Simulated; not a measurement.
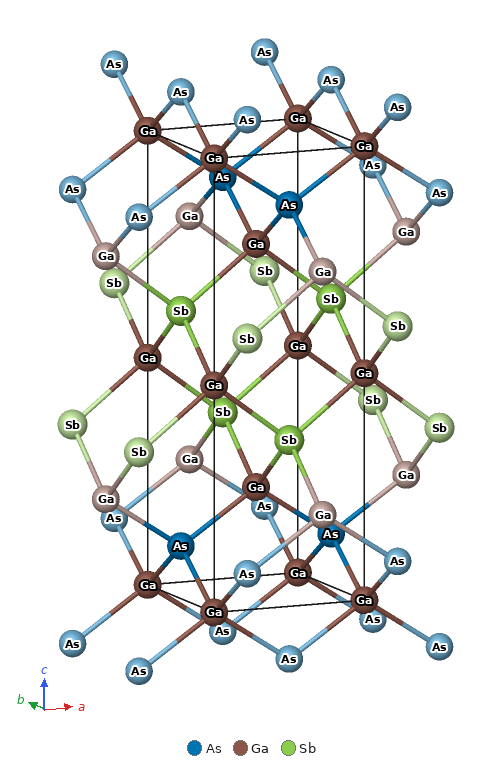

An orthographic ball-and-stick view of the structure, slightly off an axis. One conventional unit cell is outlined, and atoms on its boundary appear in each equivalent place. Neighbours across the faces are drawn wherever a bond reaches them, in fainter colours.

Ga2SbAs, space group P-4m2 (No. 115), a = 4.181 Å, b = 4.181 Å, c = 11.758 Å, α = 90.00°, β = 90.00°, γ = 90.00°. Its origin is a structure type filled with these elements by a generator (whether the compound takes this form wasn't checked). Earlier steps of the study, as a rule a relaxation of our own, may have changed the cell and positions, so they can lie some per cent off the listed ones. The program was used for an electronic-structure calculation on it.

This one geometry was computed with an electronic-structure code (DFT, plane waves, PAW) at three levels of theory: HSE06, PBE with spin-orbit coupling and r2SCAN. It was relaxed beforehand with r2SCAN.

Question: Which level gives the highest pressure at this volume, and what does that say about its equilibrium volume?

Answer: Highest: PBE with spin-orbit coupling (2.4 GPa), which points to the largest equilibrium volume. Lowest, with the smallest volume: HSE06 (0.4 GPa) and r2SCAN (0.0 GPa). Levels within 0.5 GPa of each other can't be told apart.

Question: How does the band gap change with the level of theory?

Answer: PBE with spin-orbit coupling: a gap of 0.10 eV, direct; r2SCAN: a gap of 0.42 eV, direct; HSE06: a gap of 0.81 eV, direct.

Question: Collect the results in a table.

Answer:
| level | cutoff (eV) | k-mesh of the run's cell | gap (eV) | pressure (GPa) |
| --- | --- | --- | --- | --- |
| HSE06 | 420 | 4×4×2 | 0.81 | 0.4 |
| PBE with spin-orbit coupling | 420 | 6×6×2 | 0.10 | 2.4 |
| r2SCAN | 500 | 6×6×2 | 0.42 | 0.0 |

Gaps are taken on the k-mesh, the band path or extra points of each run.

Cost: 3 timed runs behind this (inputs of 8 atoms) took 16 s to 2.6 min of wall time each, on 4 threads of Arm Neoverse V2. Of these: r2SCAN single point, 16 s; HSE06 single point, 2.6 min. Launch command: `dft run input.yaml --threads 4 --pin off --max-ram 6451MiB --backend cpu --events-out ev --progress --plain --runs-dir out`. This isn't a like-for-like benchmark. The hosts were shared, and the program was a development build.
